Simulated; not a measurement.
System: Cu.

Input file:

```
crystal:
  lattice:
    - [2.3373463899, 0.0, 0.0]
    - [0.0, 2.3373463899, 0.0]
    - [0.0, 0.0, 2.3373463899]
  atoms:
    - { symbol: Cu, position: [0.0, 0.0, 0.0] }
hamiltonian:
  xc: rpbe
  pseudopotentials:
    kind: paw
    paw:
      Cu: "pseudopotentials/Cu.paw"
basis:
  ecutwfc: 420
  fft_grid_basis: typed
kpoints:
  mp_grid: { grid: [14, 14, 14], shift: [0, 0, 0] }
magnetization:
  spin_polarized: false
scf:
  occupations: { method: fermi_dirac, width: 0.1 }
  lower_state_search: "off"
output:
  stress: true
  write_density: true
  write_potential: true
  elf: true
  volumetric_format: npy
```

Below, planes, directions and counts refer to the conventional cell (a = 2.34 Å, b = 2.34 Å, c = 2.34 Å, α = 90.00°, β = 90.00°, γ = 90.00°).

Space group Pm-3m; set up as Cu, simple cubic; a generated structure, not necessarily the stable one; changed on purpose from its base cell (volume × 0.88); computed pressure about 16 GPa in this cell; computed without spin polarisation.

Method: DFT, RPBE, plane waves (420 eV) with PAW, scalar-relativistic.

**What will maps of the valence pseudo-density and electron localisation function show?**

Cu–Cu (2.34 Å): ρ is about 0.34 e/Å³ halfway; the ELF is about 0.20 at the midpoint (no shared electron pair shows on this line).

**Does the calculation give a band gap?**

It has no gap at the Fermi level at this level of theory.

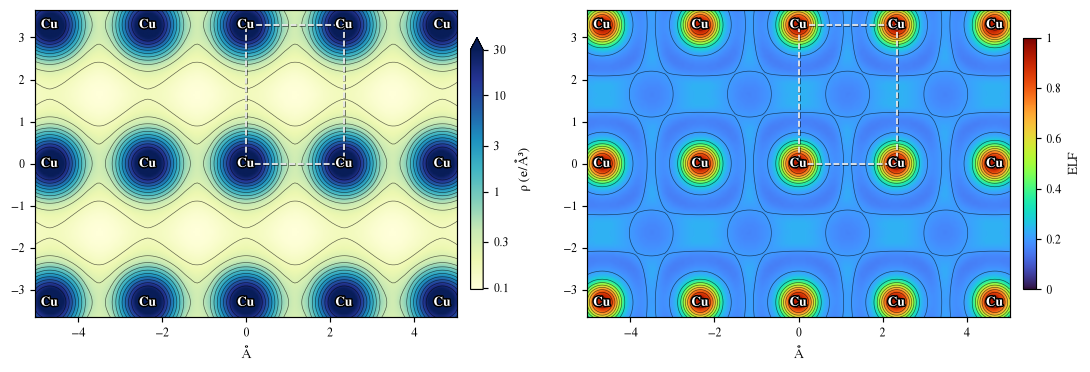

Computed valence pseudo-density and electron localisation function on the (101) plane of the conventional cell, in this order. 

Core electrons are frozen (PAW), and the valence fields are smoothed inside the atomic spheres.

The RPBE equation of state behind this needed 1.2 s on 2 threads of Intel Xeon Platinum 8259CL (Skylake/Cascade Lake). The host was shared with other jobs. The program was a development build.
